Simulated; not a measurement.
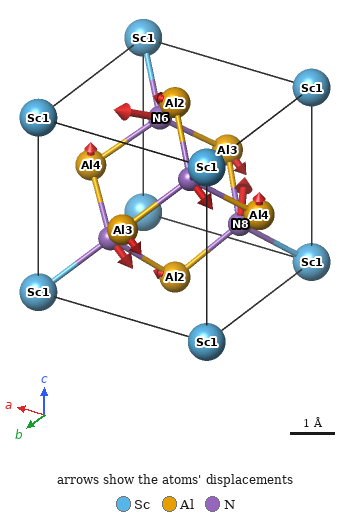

One vibrational mode of a crystal of ScAl₃N₄ (a generated structure) at the zone centre. The red arrows are the displacements of the atoms (eigenvector over the root of the mass), of arbitrary overall length and sign. Style: ball-and-stick. Shown: the cell of the calculation, from a free direction.

These are results of DFT PBE, scalar-relativistic, plane waves, PAW, not measurements.

Input file:
```yaml
crystal:
  lattice:
    - [4.5287969252, 0.0, 0.0]
    - [0.0, 4.5287969252, 0.0]
    - [0.0, 0.0, 4.5287969252]
  atoms:
    - { symbol: Sc, position: [0.0, 0.0, 0.0] }
    - { symbol: Al, position: [0.5, 0.5, 0.0] }
    - { symbol: Al, position: [0.5, 0.0, 0.5] }
    - { symbol: Al, position: [0.0, 0.5, 0.5] }
    - { symbol: "N", position: [0.7372804808, 0.7372804808, 0.2627195192] }
    - { symbol: "N", position: [0.7372804808, 0.2627195192, 0.7372804808] }
    - { symbol: "N", position: [0.2627195192, 0.7372804808, 0.7372804808] }
    - { symbol: "N", position: [0.2627195192, 0.2627195192, 0.2627195192] }
basis:
  ecutwfc: 420
kpoints:
  mp_grid: { grid: [6, 6, 6] }
hamiltonian:
  xc: pbe
scf:
  occupations: { method: fixed }
output:
  eigenvalues: true
phonons:
  method: dfpt
  dielectric: true
  rigid_motions: translations
  eigenvectors: true
```

Launched with:
```bash
dft run input.yaml --threads 2 --pin off --max-ram 7168MiB --backend cpu --events-out ev --progress --plain --runs-dir out
```

Frequencies are those without the non-analytic (LO–TO) term.

Question: Describe the mode and give its frequency.

Answer: This is the T₁ mode (triply degenerate; one member of the set is drawn) at 17.1 THz, optical level 4 of 8, counted from below, silent by symmetry (neither infrared- nor Raman-active). The Sc atoms stay at rest; atoms of one kind move against one another, with no net shift of any sublattice; it stretches short Al–N bonds (1.93 Å); the kinetic energy is shared as N 82 %, Al 18 %.

The PBE phonon run behind this took 1.9 min on 2 threads of Arm Neoverse V1, with a peak memory of 1.5 GiB. The host was shared, so the time is rough. The program was a development build.
